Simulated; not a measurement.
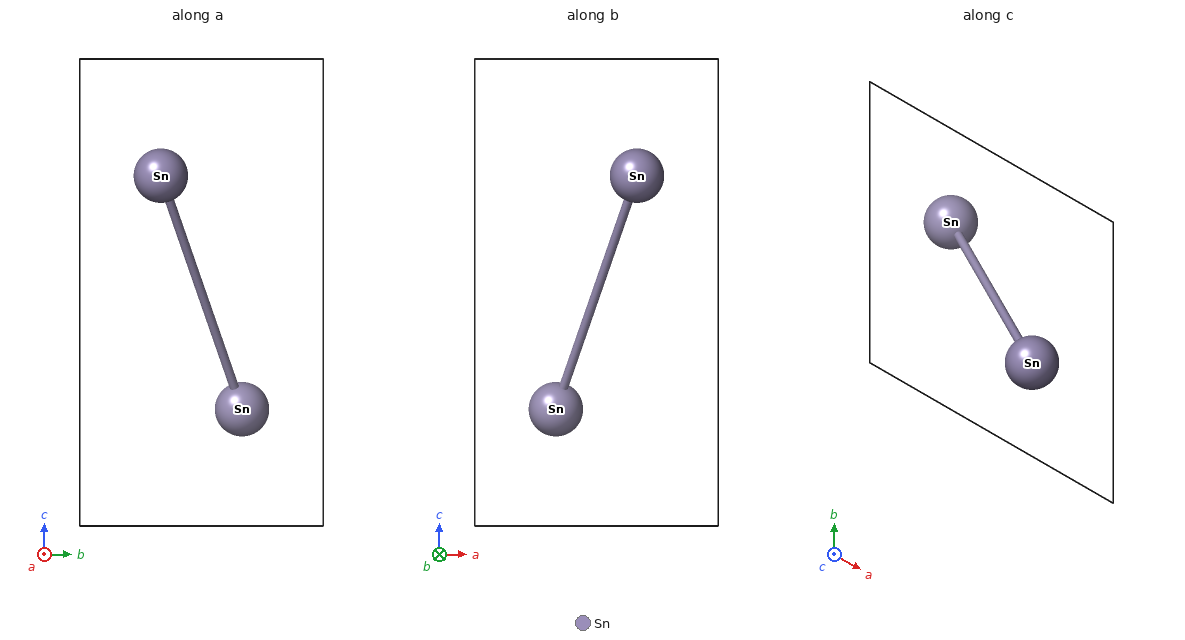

Crystal structure, ball-and-stick style, seen along the a axis, along the b axis and along the c axis. Lines trace the edges of the conventional unit cell.

Lattice parameters: a = 3.355 Å, b = 3.355 Å, c = 5.577 Å, α = 90.00°, β = 90.00°, γ = 120.00°. Put a along x and b in the xy plane.

> Convert the drawing into a POSCAR file.

```
Sn
1.0
     3.355    0.000    0.000
    -1.678    2.906    0.000
     0.000    0.000    5.577
Sn
2
Direct
  0.3333 0.6667 0.2500
  0.6667 0.3333 0.7500
```

The initial geometry was a structure type filled with this element by a generator (whether the element takes this form wasn't checked). Earlier steps of the study may have refined or changed the cell and positions. An electronic-structure calculation with the program was run on it.

Run time: the revPBE equation of state behind this (2 atoms in its input) took 0.9 s on 2 threads of Intel Xeon 6975P-C (Granite Rapids). The host was shared, so the time is rough. The program was a development build.
